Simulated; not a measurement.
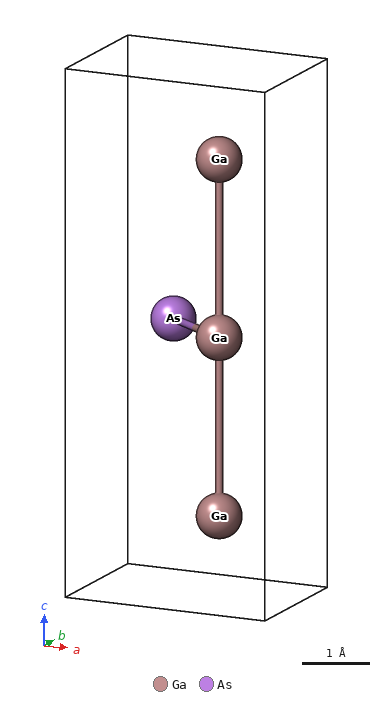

Ball-and-stick drawing of the structure, looking slightly off an axis. The conventional unit cell is outlined; an atom on or near a face, edge or corner is repeated at each equivalent position. Cell: a = 4.14 Å, b = 4.14 Å, c = 8.05 Å, α = 90.00°, β = 90.00°, γ = 120.00°.

Provenance: a random cell made by a generator, so it need not be a real form of the compound. Earlier steps of the study may have refined or changed the cell and positions. It went into a calculation with the program.

Caption:

Answer. The material is Ga3As. Its lattice is primitive hexagonal, its space group P-6m2 (No. 187). Counting shared atoms by their share gives 3 Ga, 1 As, or 4 atoms. Each As atom has three Ga in a trigonal planar arrangement at about 2.4 Å around it. Ga takes two kinds of site: 2i with two Ga in a linear arrangement at about 2.6 to 2.7 Å; 1f with three As and two Ga in a distorted trigonal bipyramidal arrangement (about 2.4 Å to As, 2.7 Å to Ga). The bonds build a three-dimensional framework.

Level of theory and settings: DFT PBE, scalar-relativistic, plane waves, PAW, a 420 eV plane-wave basis, a 12×12×6 k-point mesh, Gaussian smearing of 0.1 eV, no spin polarisation.

How large a gap does the method give, if there is one?

Answer. No gap: in this calculation bands cross the Fermi level.

List the Bader charges.

Answer. Ga +0.06 to +0.47 e; As -0.60 e.

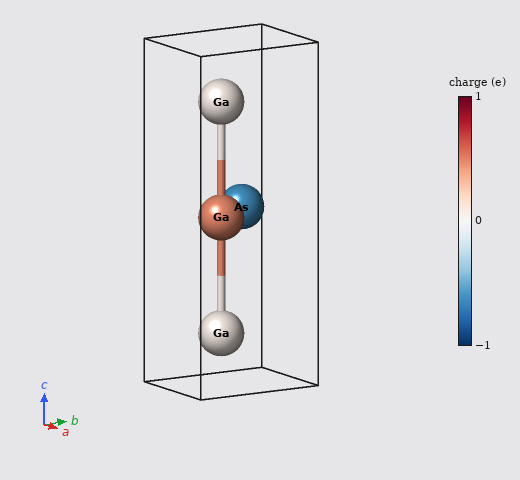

The atoms coloured by those charges. The run's cell of 4 atoms is drawn.

Does the calculation find this structure at rest?

Answer. Yes. All forces vanish to within 0.01 eV/Å. The pressure is 0.0 GPa, close to zero.

Timing: the PBE single point behind this (4 atoms in its input) took 2.2 min of wall time on one thread of Intel Xeon Platinum 8259CL (Skylake/Cascade Lake), with a peak memory of 0.7 GiB. Launch command: `dft run input.yaml --threads 1 --pin off --max-ram 2560MiB --backend cpu --events-out ev --progress --plain --runs-dir out`. The host was shared with other jobs. The program was a development build.
